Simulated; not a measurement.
# Sodium, hcp: HSE06 after PBE

Aim: see what exact exchange does to the levels, and what it costs. Spin polarisation is left out. The cell comes from an earlier PBE relaxation. Exact exchange is dear, so the k-mesh is coarse, and PBE is run on the same mesh for comparison.

Program: the unnamed code. Level of theory: DFT, plane waves (420 eV) with PBE-made PAW files, scalar-relativistic; functionals as named at each step. These are calculated values, not measurements.

### 1 The starting structure

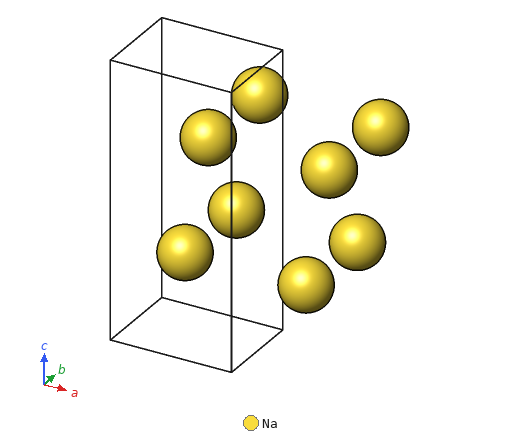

The structure, seen slightly off an axis (sodium yellow). 2×2×1 cells are drawn. Any atoms on the faces are drawn again on the opposite ones.

As a file:

```cif
data_structure
_symmetry_space_group_name_H-M 'P6_3/mmc'
_symmetry_Int_Tables_number 194
_cell_length_a 3.7446
_cell_length_b 3.7446
_cell_length_c 6.1145
_cell_angle_alpha 90.000
_cell_angle_beta 90.000
_cell_angle_gamma 120.000
_cell_volume 74.25
loop_
_atom_site_label
_atom_site_type_symbol
_atom_site_symmetry_multiplicity
_atom_site_Wyckoff_symbol
_atom_site_fract_x
_atom_site_fract_y
_atom_site_fract_z
_atom_site_occupancy
Na1 Na 2 c 0.33333 0.66667 0.25000 1
```

### 2 PBE on the coarse mesh

The run with PBE.

input.yaml reads:

```yaml
crystal:
  lattice:
    - [3.7445808651, 0.0, 0.0]
    - [-1.8722904326, 3.2429021557, 0.0]
    - [0.0, 0.0, 6.1144825519]
  atoms:
    - { symbol: Na, position: [0.3333333333, 0.6666666667, 0.25] }
    - { symbol: Na, position: [0.6666666667, 0.3333333333, 0.75] }
hamiltonian:
  xc: pbe
  pseudopotentials:
    kind: paw
    paw:
      Na: "pseudopotentials/Na.paw"
basis:
  ecutwfc: 420
  fft_grid_basis: typed
kpoints:
  mp_grid: { grid: [5, 5, 3], shift: [0, 0, 0] }
magnetization:
  spin_polarized: false
scf:
  occupations: { method: fermi_dirac, width: 0.1 }
```

Command:

```console
$ dft run input.yaml --threads 4 --pin off --max-ram 8192MiB --backend cpu --events-out ev --progress --plain --runs-dir out
```

Log:

```text
Warning: RAYON_NUM_THREADS=4 ignored (pool sized by the plan → 4); use --threads N
Engine: dft, aarch64-unknown-linux-gnu
Pseudopotentials: kind: paw
Pseudopotential: Na, paw, valence charge 9, recommended cutoff 420 eV (normal), <dir>
Functional definition: PBE
  parameter kappa = 0.804
  parameter beta = 0.06672455060314922
  exchange = pbe_x(kappa = kappa, mu = beta*pi^2/3)
  correlation = pbe_c(beta = beta)
Crystal: 2 atoms, lattice volume = 74.250 Å³
Basis set: ecut = 420 eV, 1449 PW (Γ)
Bands: 13, of which v1, the nominal top of the filled ones, is band 9 counted from 1 (8 counted from 0)
Symmetry: 24 space group operations
Space group: P63/mmc (ITA 194), of the structure as read, at distance tolerance 4.2e-5 Å
k-points: 10 of 75
Non-local potential: Na, projectors of the file, l = 0: 3, l = 1: 2, l = 2: 1
PAW form: soft (Blöchl's): semilocal exchange-correlation on the pseudo side does not see the compensation charge
PAW one-centre angular grid: Na, 110 points (default); XC on 64 Gauss nodes
Initial density: superposition of atomic densities (neutral atoms: chi_scale 0, normalization atom), corrected by the library's trained network
Initial wavefunctions: pseudopotential atomic-orbital guess
Functional: x = pbe(κ = 0.804, μ = 0.2195149727645171), c = pbe(β = 0.06672455060314922)
SCF iter   1: F=—  HF=-2972.911053 eV  |F-HF|=—  |Δ(HF+E_count)|=         —  Δρ=5.43e-4  dr2=1.24e-4  ethr=1.77e-3  ⟨swp⟩=4.5  Hψ=672  notcnv=0
preconditioner: auto → none  [insulator: Δε(μ)=0.748 eV  Ē_g=4.901 eV  σ=0.100 eV  W_gap=0.67  n_scr=10 (ndim 8)  ℏωp=6.1 eV  f_vac=0.000  D(μ)=0.73/eV (n_scr^D=2)  ε∞_Penn≈2.5]
SCF iter   2: F=—  HF=-2972.910509 eV  |F-HF|=—  |Δ(HF+E_count)|=   5.44e-4  Δρ=2.25e-4  dr2=2.73e-5  ethr=6.92e-7  ⟨swp⟩=2.1  Hψ=299  notcnv=0
SCF iter   3: F=—  HF=-2972.910537 eV  |F-HF|=—  |Δ(HF+E_count)|=   2.83e-5  Δρ=7.15e-5  dr2=4.38e-6  ethr=1.52e-7  ⟨swp⟩=2.0  Hψ=198  notcnv=0
SCF iter   4: F=—  HF=-2972.910549 eV  |F-HF|=—  |Δ(HF+E_count)|=   1.22e-5  Δρ=3.55e-5  dr2=3.90e-7  ethr=2.43e-8  ⟨swp⟩=2.9  Hψ=237  notcnv=0
iter 5 did not close the SCF: its close was put off for the readings that it lacked (scf_convergence_deferred on its scf_iter line)
SCF iter   5: F=-2972.910549 eV  HF=-2972.910549 eV  |F-HF|=5.32e-9  |Δ(HF+E_count)|=   3.26e-7  Δρ=3.49e-6  dr2=3.17e-9  ethr=2.17e-9  ⟨swp⟩=2.0  Hψ=210  notcnv=0
SCF iter   6: F=-2972.910549 eV  HF=-2972.910549 eV  |F-HF|=1.82e-11  |Δ(HF+E_count)|=   2.21e-9  Δρ=2.27e-7  dr2=1.35e-11  ethr=1.76e-11  ⟨swp⟩=1.0  Hψ=388  notcnv=0
SCF 1 converged in 6 iterations: F = -2972.910549 eV  dr2 = 1.35e-11
SCF converged after 6 iterations
Free energy (F): -2972.910549 eV
Harris-Foulkes:  -2972.910549 eV  (|F-HF|=1.82e-11)
Internal energy: -2972.888283 eV  (E = F + TS)
E sigma→0 (E₀):  -2972.899416 eV
Entropy (-TS):   -0.022266 eV (-11.133 meV/atom)
Fermi energy:    1.888280 eV
--- Per-component energies (eV) ---
  E_band       = -482.324455
  E_kinetic    = 240.273480
  E_local      = -2886.665867  (includes V_loc(G=0)·N_el)
  E_nonlocal   = 230.215419
  E_hartree    = 1056.122890
  E_xc         = -76.701685
  E_vxc        = -98.551097  (∫ρ·V_xc dr)
  E_paw        = -526.328773  (= ΣΔE_a)
  E_vpaw       = -79.841949  (= ΣTr[D̂ρ^β])
  E_aug_tail   = -0.000059  (compensation charges beyond the density's cutoff)
  E_ewald      = -1009.803688
  E_smearing   = -0.022266  (= −TS)
  E_closure    = -0.000000  (closes the sum)
  Σ components = -2972.910549   (vs F -2972.910549, Δ=0.00e0)
```

Wall time 0.24 s (4 threads of Arm Neoverse V2, shared host); peak memory 0.26 GiB.

### 3 HSE06 on the coarse mesh

The run with HSE06.

input.yaml: that of step 2 with these lines changed.

```diff
@@ -9,3 +9,3 @@
 hamiltonian:
-  xc: pbe
+  xc: hse06
   pseudopotentials:
```

Command:

```console
$ dft run input.yaml --threads 4 --pin off --max-ram 8192MiB --backend cpu --events-out ev --progress --plain --runs-dir out
```

Log:

```text
Warning: RAYON_NUM_THREADS=4 ignored (pool sized by the plan → 4); use --threads N
Engine: dft, aarch64-unknown-linux-gnu
Pseudopotentials: kind: paw
Pseudopotential: Na, paw, valence charge 9, recommended cutoff 420 eV (normal), <dir>
Functional definition: HSE06
  parameter a = 0.25
  parameter omega = 0.11/bohr
  exchange = pbe_x - a*pbe_x_sr(omega) + a*exact_x_sr(omega)
  correlation = pbe_c
Crystal: 2 atoms, lattice volume = 74.250 Å³
Basis set: ecut = 420 eV, 1449 PW (Γ)
Bands: 13, of which v1, the nominal top of the filled ones, is band 9 counted from 1 (8 counted from 0)
Symmetry: 24 space group operations
Space group: P63/mmc (ITA 194), of the structure as read, at distance tolerance 4.2e-5 Å
k-points: 10 of 75
Non-local potential: Na, projectors of the file, l = 0: 3, l = 1: 2, l = 2: 1
PAW form: soft (Blöchl's): semilocal exchange-correlation on the pseudo side does not see the compensation charge
PAW frozen core: Na, regenerated for the run's functional, and the local potential with it (the file was generated under x = pbe(κ = 0.804, μ = 0.2195149727645171), c = pbe(β = 0.06672455060314922))
PAW one-centre angular grid: Na, 110 points (default); XC on 96 Gauss nodes
Initial density: superposition of atomic densities (neutral atoms: chi_scale 0, normalization atom), corrected by the library's trained network
Initial wavefunctions: pseudopotential atomic-orbital guess
Functional: x = pbe(κ = 0.804, μ = 0.2195149727645171), c = pbe(β = 0.06672455060314922), warm-up for x = pbe(κ = 0.804, μ = 0.2195149727645171) + 0.25 (exact − pbe) at short range (hse, ω = 0.20786987370883472 Å⁻¹), c = pbe(β = 0.06672455060314922); HSE06 as pw.x's `hse` composes it (authors' and Libxc's form: `xc: wpbeh`)
SCF iter   1: F=—  HF=-2972.909856 eV  |F-HF|=—  |Δ(HF+E_count)|=         —  Δρ=3.38e-4  dr2=7.46e-5  ethr=1.77e-3  ⟨swp⟩=11.9  Hψ=640  notcnv=0
preconditioner: auto → none  [insulator: Δε(μ)=0.748 eV  Ē_g=4.903 eV  σ=0.100 eV  W_gap=0.67  n_scr=10 (ndim 8)  ℏωp=6.1 eV  f_vac=0.000  D(μ)=0.73/eV (n_scr^D=2)]
SCF iter   2: F=—  HF=-2972.910140 eV  |F-HF|=—  |Δ(HF+E_count)|=   2.85e-4  Δρ=1.41e-4  dr2=1.78e-5  ethr=4.15e-7  ⟨swp⟩=4.0  Hψ=359  notcnv=0  defer=1
iter 3 solved again at ethr=2.72e-9 eV; its pass at ethr=9.91e-8 eV (dr2=4.89e-7 eV) is discarded
SCF iter   3: F=—  HF=-2972.910197 eV  |F-HF|=—  |Δ(HF+E_count)|=   5.69e-5  Δρ=3.11e-5  dr2=4.52e-7  ethr=2.72e-9  ⟨swp⟩=3.0  Hψ=512  notcnv=0  defer=1
SCF iter   4: F=—  HF=-2972.910197 eV  |F-HF|=—  |Δ(HF+E_count)|=   2.17e-7  Δρ=3.40e-6  dr2=3.72e-9  ethr=2.51e-9  ⟨swp⟩=3.1  Hψ=329  notcnv=0  defer=1
SCF iter   5: F=-2972.910197 eV  HF=-2972.910197 eV  |F-HF|=9.55e-12  |Δ(HF+E_count)|=   1.15e-9  Δρ=4.81e-7  dr2=3.12e-11  ethr=2.07e-11  ⟨swp⟩=3.1  Hψ=249  notcnv=0
SCF 1 converged in 5 iterations: F = -2972.910197 eV  dr2 = 3.12e-11
Initial density: handed on by an earlier stage of this run
Initial wavefunctions: those handed on with the density
Functional: x = pbe(κ = 0.804, μ = 0.2195149727645171) + 0.25 (exact − pbe) at short range (hse, ω = 0.20786987370883472 Å⁻¹), c = pbe(β = 0.06672455060314922); HSE06 as pw.x's `hse` composes it (authors' and Libxc's form: `xc: wpbeh`)
Exchange kernel: α = 0.2500, screened, ω = 0.2079 Å⁻¹, Wigner–Seitz truncation, v(0) = 1042.7017 eV·Å³, q-mesh 5×5×3, nearest image of the exchange supercell L = 18.34 Å, pair-density grid 18×18×30, without the augmentation charges, whose exchange is taken in its separable form by FFT convolution over the k-point mesh (sized by the pseudopotential files, 24×24×45 at the most), smooth part of the exact exchange by density-matrix convolution
Frozen-core exchange: fock
iter 1 solved again at ethr=4.96e-5 eV; its pass at ethr=1.00e-1 eV (dr2=8.93e-3 eV) is discarded
SCF iter   1: F=—  HF=-2973.192246 eV  |F-HF|=—  |Δ(HF+E_count)|=         —  Δρ=4.87e-3  dr2=9.15e-3  ethr=4.96e-5  ⟨swp⟩=3.5  Hψ=597  notcnv=0
preconditioner: auto → none  [insulator: Δε(μ)=0.856 eV  Ē_g=5.436 eV  σ=0.100 eV  W_gap=0.67  n_scr=10 (ndim 8)  ℏωp=6.1 eV  f_vac=0.000  D(μ)=0.72/eV (n_scr^D=2)]
SCF iter   2: F=—  HF=-2973.185941 eV  |F-HF|=—  |Δ(HF+E_count)|=   6.31e-3  Δρ=7.21e-4  dr2=3.53e-4  ethr=4.62e-5  ⟨swp⟩=3.0  Hψ=307  notcnv=0
SCF iter   3: F=—  HF=-2973.187559 eV  |F-HF|=—  |Δ(HF+E_count)|=   1.62e-3  Δρ=5.05e-4  dr2=1.05e-4  ethr=1.23e-6  ⟨swp⟩=3.3  Hψ=328  notcnv=0
SCF iter   4: F=—  HF=-2973.187510 eV  |F-HF|=—  |Δ(HF+E_count)|=   4.93e-5  Δρ=8.21e-5  dr2=3.04e-6  ethr=5.69e-7  ⟨swp⟩=3.0  Hψ=307  notcnv=0
SCF iter   5: F=-2973.187511 eV  HF=-2973.187511 eV  |F-HF|=3.63e-9  |Δ(HF+E_count)|=   8.47e-7  Δρ=3.13e-6  dr2=3.77e-7  ethr=1.48e-8  ⟨swp⟩=3.2  Hψ=279  notcnv=0  defer=3
SCF 2 stopped early in 5 iterations: F = -2973.187511 eV  dr2 = 3.77e-7
hybrid outer 1: dexx = +1.583e-3 eV, tail = 1.12e-5 eV
Exchange kernel: α = 0.2500, screened, ω = 0.2079 Å⁻¹, Wigner–Seitz truncation, v(0) = 1042.7017 eV·Å³, q-mesh 5×5×3, nearest image of the exchange supercell L = 18.34 Å, pair-density grid 18×18×30, without the augmentation charges, whose exchange is taken in its separable form by FFT convolution over the k-point mesh (sized by the pseudopotential files, 24×24×45 at the most), smooth part of the exact exchange by density-matrix convolution
Frozen-core exchange: fock
SCF iter   1: F=—  HF=-2973.187357 eV  |F-HF|=—  |Δ(HF+E_count)|=         —  Δρ=5.21e-5  dr2=9.14e-7  ethr=3.12e-7  ⟨swp⟩=5.3  Hψ=316  notcnv=0
preconditioner: auto → none  [insulator: Δε(μ)=0.855 eV  Ē_g=5.435 eV  σ=0.100 eV  W_gap=0.67  n_scr=10 (ndim 8)  ℏωp=6.1 eV  f_vac=0.000  D(μ)=0.72/eV (n_scr^D=2)]
iter 2 solved again at ethr=3.13e-11 eV; its pass at ethr=4.77e-9 eV (dr2=5.63e-9 eV) is discarded
SCF iter   2: F=-2973.187357 eV  HF=-2973.187357 eV  |F-HF|=8.21e-9  |Δ(HF+E_count)|=   4.46e-7  Δρ=5.10e-6  dr2=5.82e-8  ethr=3.13e-11  ⟨swp⟩=2.6  Hψ=587  notcnv=0  defer=4
SCF 3 converged in 2 iterations: F = -2973.187357 eV  dr2 = 5.82e-8
hybrid outer 2: dexx = +8.813e-8 eV, tail = 1.42e-7 eV, Δε = 2.81e-3 eV (about 4.60e-4 eV left of the loop's levels)
hybrid SCF converged: 2 outer / 7 inner (+5 warm-up), last move |dexx| = 8.81e-8 eV, tail = 1.42e-7 eV
Stability not checked: this state was not tested for a lower state beside it, because the functional holds exact exchange (a hybrid, or Hartree-Fock), whose exchange loop this test does not read (fock_operator; see scf.lower_state_search)
Free energy (F): -2973.187357 eV
Frozen-core exchange: fock
Harris-Foulkes:  -2973.187357 eV  (|F-HF|=8.21e-9)
Internal energy: -2973.165865 eV  (E = F + TS)
E sigma→0 (E₀):  -2973.176611 eV
Entropy (-TS):   -0.021492 eV (-10.746 meV/atom)
Fermi energy:    1.939009 eV
--- Per-component energies (eV) ---
  E_band       = -536.716572
  E_kinetic    = 240.976496
  E_local      = -2891.186800  (includes V_loc(G=0)·N_el)
  E_nonlocal   = 230.619675
  E_hartree    = 1059.440710
  E_xc         = -61.980527
  E_vxc        = -78.808723  (∫ρ·V_xc dr)
  E_exx        = -85.016387  (= α·E_x^exact, valence–valence)
  E_paw        = -456.147463  (= ΣΔE_a)
  E_vpaw       = 12.837640  (= ΣTr[D̂ρ^β])
  E_aug_tail   = -0.000058  (compensation charges beyond the density's cutoff)
  E_ewald      = -1009.803688
  E_core_change = -0.067824  (= ΣΔE_core)
  E_smearing   = -0.021492  (= −TS)
  E_closure    = 0.000000  (closes the sum)
  Σ components = -2973.187357   (vs F -2973.187357, Δ=0.00e0)
--- Band table (eV; the first three rows and the last of 10) ---
  k-point 0: bands = ["-55.9538", "-55.9521", "-26.1316", "-26.1030", "-26.1030", "-26.0989", "-26.0989", "-26.0987", "-2.1102", "2.3618", "2.8677", "12.2502"]
  k-point 1: bands = ["-55.9534", "-55.9526", "-26.1235", "-26.1070", "-26.1020", "-26.1020", "-26.0999", "-26.0999", "-1.5578", "0.0625", "5.8644", "9.6936"]
  k-point 2: bands = ["-55.9533", "-55.9519", "-26.1274", "-26.1116", "-26.1075", "-26.1056", "-26.1002", "-26.1002", "-1.4045", "2.9507", "3.4846", "7.9077"]
  k-point 9: bands = ["-55.9519", "-55.9517", "-26.1274", "-26.1250", "-26.1158", "-26.1117", "-26.1071", "-26.1045", "2.9223", "3.1007", "4.4123", "4.5239"]
  guard bands above this table: 1 of the run's 13 bands, where the rule asks 2: the bands that hold charge and the lowest empty level above them stay in the table. The solve was not asked for them (output.publish_guard_bands: true or output.eigenvalues: true publishes all)
```

It took 3.1 s on 4 threads of Arm Neoverse V2, shared host; peak memory 0.73 GiB.

### 4 Side by side

```
functional               gap on the mesh  Fermi energy (eV)  SCF cycles  exchange loops  CPU time
       PBE  none (levels filled in part)              1.888           6               -    0.61 s
     HSE06  none (levels filled in part)              1.939          12               2     9.9 s
```

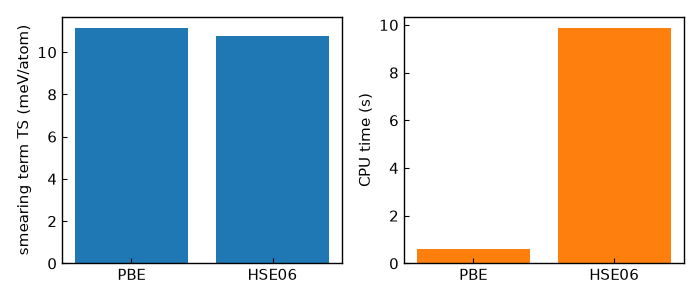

Smearing term and CPU time by functional.

### 5 What came out

```
                         quantity                         value
                         PBE: gap  none (levels filled in part)
                       HSE06: gap  none (levels filled in part)
HSE06: SCF cycles, exchange loops                         12, 2
 HSE06: CPU time over that of PBE                            16
           HSE06: relative to bcc                  -11 meV/atom
```

In words: Neither PBE nor HSE06 shows a clean gap on this mesh. HSE06 cost 16 times the CPU time of PBE. HSE06 needed 2 outer loops of the exchange operator. The dense-mesh value adds +32.7 meV/atom, the change that PBE shows between the coarse mesh and its own dense run (not shown). Under HSE06 it lies 11 meV/atom below bcc (computed apart in the same way); on such meshes a few tens of meV are uncertain for metals. Absolute energies differ from functional to functional, by eV per atom at times, and say nothing by themselves.
